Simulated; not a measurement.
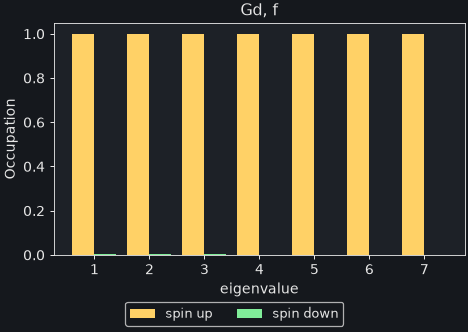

Eigenvalues of the local occupation matrix of the f shell (Löwdin-orthogonalised atomic projectors).

Structure: Gd, space group P1 (No. 1), 4 atoms in the cell, a distorted cell.

DFT with PBE, PAW plane waves, U = 3.29 eV, J = 0.91 eV on Gd f, spin-polarised, 3×5×3 k mesh, 420 eV cutoff.

### How many states of the shell are filled, counting eigenvalues over 0.6?

Counting eigenvalues over 0.6 as filled, Gd has 7 filled f states (f⁷), 7 up and 0 down; the eigenvalues sum to 7.0.

The atoms aren't at rest in this cell (largest force 0.5 eV/Å), so the relaxed material can differ. Spin-orbit coupling is left out, which matters for Gd.

Time and hardware: the run behind this (4 atoms in its input) took 94 s of wall time on one thread (processor not recorded). The program was a development build.
